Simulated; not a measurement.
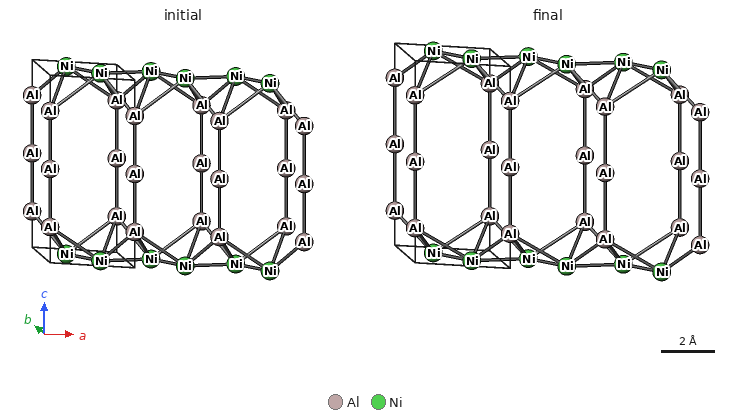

The structure of a crystal of Al3Ni2 (a generated structure, set up in P6/mmm) (coarse preliminary run) before (left) and after (right) a relaxation, at one scale.

A ball-and-stick model of the cell of the calculation, repeated 3 × 1 × 1 with one cell outlined, seen slightly off an axis.

The calculation used DFT PBE, scalar-relativistic, plane waves, PAW.

The input:
```yaml
crystal:
  lattice:
    - [3.41006626, 0.0, 0.0]
    - [-1.70503313, 2.95320401, 0.0]
    - [0.0, 0.0, 7.28266178]
  atoms:
    - { symbol: Al, position: [0.0, 0.0, 0.19065128] }
    - { symbol: Al, position: [0.0, 0.0, 0.80934872] }
    - { symbol: Al, position: [0.0, 0.0, 0.5] }
    - { symbol: Ni, position: [0.33333333, 0.66666667, 0.0], spin: -2.0 }
    - { symbol: Ni, position: [0.66666667, 0.33333333, 0.0], spin: 2.0 }
basis:
  ecutwfc: 420
kpoints:
  mp_grid: { grid: [6, 6, 4] }
hamiltonian:
  xc: pbe
scf:
  occupations: { method: gaussian, width: 0.1 }
  lower_state_search: "off"
output:
  forces: true
  stress: true
  eigenvalues: true
  populations: true
magnetization:
  spin_polarized: true
relax:
  adjacent_minimum: "off"
  f_tol: 0.04
  max_steps: 70
  cell: { stress_tol: 0.4 }
```

Run as
```bash
dft run input.yaml --threads 1 --pin off --max-ram 2560MiB --backend cpu --events-out ev --progress --plain --runs-dir out
```

Summarise the run.

Answer. The largest moves relative to the cell, 0.15 Å, are those of Al1 and Al2. Al1 goes along −c. Ni stays in place. The volume changes by +35.5 %, with a = b 3.410 → 3.825 Å (+12.2 %), c 7.283 → 7.844 Å (+7.7 %). Among the contacts that change: Al1–Al3 2.253 → 2.577 Å, Ni4–Ni5 1.969 → 2.208 Å, Al1–Ni4 2.409 → 2.585 Å, Al1–Al2 2.777 → 2.689 Å. The space group stays P6/mmm (No. 191). After 5 accepted moves (7 points after the start) the energy has fallen by 2.802 eV per cell of the calculation. The largest force component goes from 0.67 to 0.011 eV/Å. Pressure: 43.38 GPa at the start and 0.22 GPa at the end. At 2 points the geometry stayed and the basis and grid were re-selected for the new cell (energy shift of 74.6 meV per cell of the calculation at most each time). The program noted that the starting moments weren't kept. The run may lie on a higher electronic state than the lowest, so the end point isn't shown to be the ground-state structure. Cost: 2.3 min on 1 thread of Arm Neoverse V1, with other jobs on the host, peak memory 0.39 GiB.
